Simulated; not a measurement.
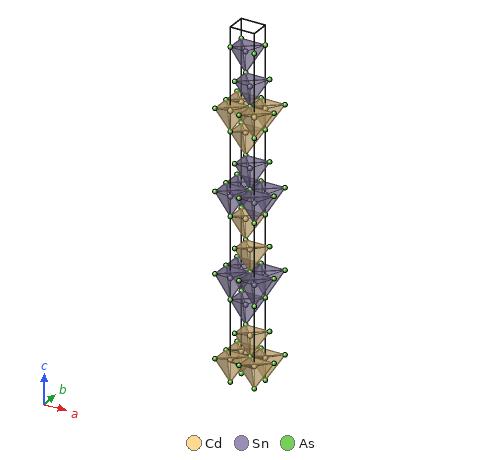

Polyhedra are drawn about Cd and Sn (bonds: As–Cd below 3.2 Å and As–Sn below 3.1 Å); other atoms are plain spheres.

CdSnAs2 (space group R3m, No. 160): the geometry relaxed with DFT, r2SCAN, plane waves, PAW; the starting structure was generated, so it need not be a known form of this composition.

**What figure surrounds each Cd or Sn atom, and what does it share with the other drawn polyhedra?**

Cd: CdAs4 tetrahedron, sharing corners with twelve neighbours; Sn: SnAs4 tetrahedron, sharing corners with twelve neighbours.

**What is the connectivity of the polyhedra: isolated, groups, chains, layers or framework?**

They form a three-dimensional framework of corner-sharing tetrahedra.

**How far apart are the centres of linked polyhedra?**

Centre to centre across a shared corner: 4.06 to 4.61 Å.

The r2SCAN relaxation behind this (8 atoms in its input) took 3 min on 2 threads of AMD EPYC 7R13 (Zen 3), with a peak memory of 1.5 GiB. The host was shared with other jobs. The program was a development build.
